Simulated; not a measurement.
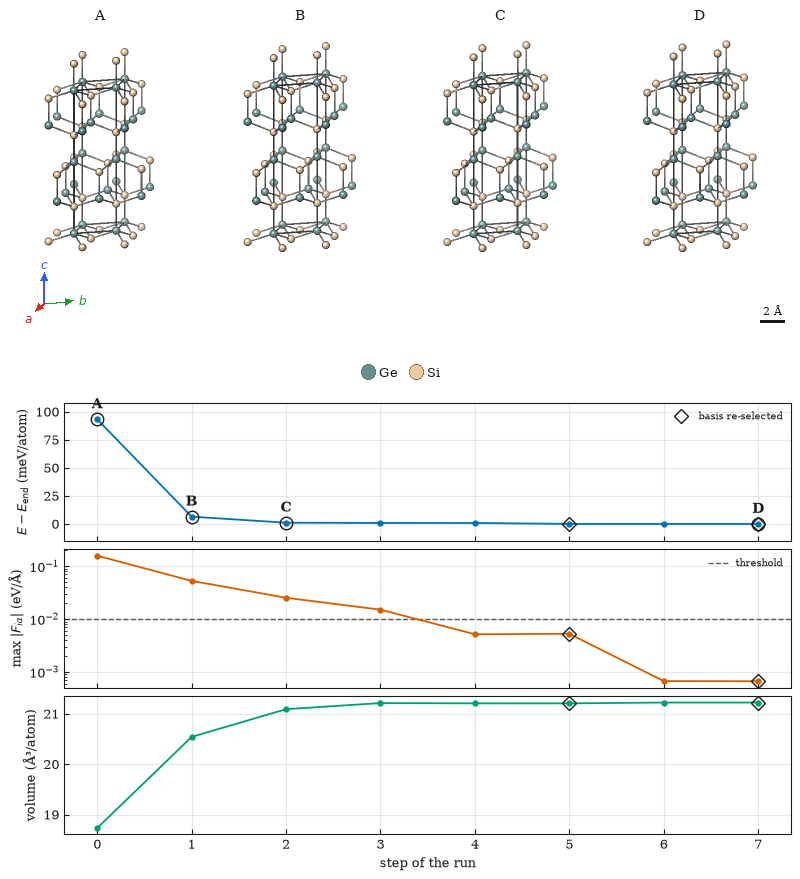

Frames of a relaxation of crystalline SiGe (built on the 4H polytype type), marked on the history of the run. The picture is a ball-and-stick view of the cell of the calculation, seen slightly off an axis.

Level of theory: DFT, PBEsol, plane waves, PAW.

Input
```yaml
crystal:
  lattice:
    - [3.7560475716, 0.0, 0.0]
    - [-1.8780237858, 3.2528326148, 0.0]
    - [0.0, 0.0, 12.2672513688]
  atoms:
    - { symbol: Ge, position: [0.0, 0.0, 0.0] }
    - { symbol: Ge, position: [0.3333333333, 0.6666666667, 0.25] }
    - { symbol: Ge, position: [0.0, 0.0, 0.5] }
    - { symbol: Ge, position: [0.6666666667, 0.3333333333, 0.75] }
    - { symbol: Si, position: [0.0, 0.0, 0.1875] }
    - { symbol: Si, position: [0.3333333333, 0.6666666667, 0.4375] }
    - { symbol: Si, position: [0.0, 0.0, 0.6875] }
    - { symbol: Si, position: [0.6666666667, 0.3333333333, 0.9375] }
kpoints:
  mp_grid: { grid: [6, 6, 2] }
hamiltonian:
  xc: pbesol
scf:
  occupations: { method: fermi_dirac, width: 0.03 }
relax:
  f_tol: 0.01
  cell: {}
  max_steps: 120
```

Launched with:
```bash
dft run input.yaml --threads 4 --pin off --max-ram 4608MiB --backend cpu --events-out ev --progress --plain --runs-dir out
```

Describe the path.

The energy falls by 93.3 meV per atom in 5 accepted moves (7 points after the start). Largest force component: 0.16 eV/Å at the start, 0.00067 eV/Å at the end. Pressure: 13.37 GPa at the start and 0.00 GPa at the end. The SCF was repeated twice at an unchanged geometry on a basis and grid sized afresh for the cell, which shifted the energy by 0.9 meV per atom at most. The largest moves relative to the cell, 0.006 Å, are those of Ge1, Ge2, Ge3 and Ge4. Ge4 goes along −c. Largest moves by element: Ge 0.006 Å, Si 0.005 Å. The volume changes by +13.3 %, with a = b 3.756 → 3.911 Å (+4.1 %), c 12.267 → 12.818 Å (+4.5 %). Near-neighbour distances that change, for instance: Ge2–Si6 2.300 → 2.415 Å, Ge1–Si8 2.300 → 2.396 Å, Ge1–Si5 2.300 → 2.393 Å. The space group stays P6_3mc (No. 186). Energy changes below include the shifts from bases selected anew. From step 0 to 1: volume +9.6 %, energy −86.8 meV per atom. From step 1 to 2: volume +2.7 %, energy −5.4 meV per atom. From step 2 to 7: volume +0.6 %, energy −1.1 meV per atom.

```tsv
step	E − E(0), meV/atom	largest force component, eV/Å	pressure, GPa	volume, Å³/atom	note
0	0.00	0.1583	13.37	18.735	
1	-86.78	0.0529	2.82	20.542	
2	-92.18	0.0253	0.46	21.091	
3	-92.38	0.0151	-0.02	21.212	
4	-92.41	0.0052	0.00	21.207	
5	-93.27	0.0053	0.06	21.207	same geometry, new basis
6	-93.27	0.0007	0.00	21.223	
7	-93.27	0.0007	0.00	21.223	same geometry, new basis
```

The PBEsol relaxation behind this (8 atoms in its input) took 17 s (wall time) on 4 threads of Arm Neoverse V1, with a peak memory of 0.5 GiB. The host was shared, and the program was a development build.
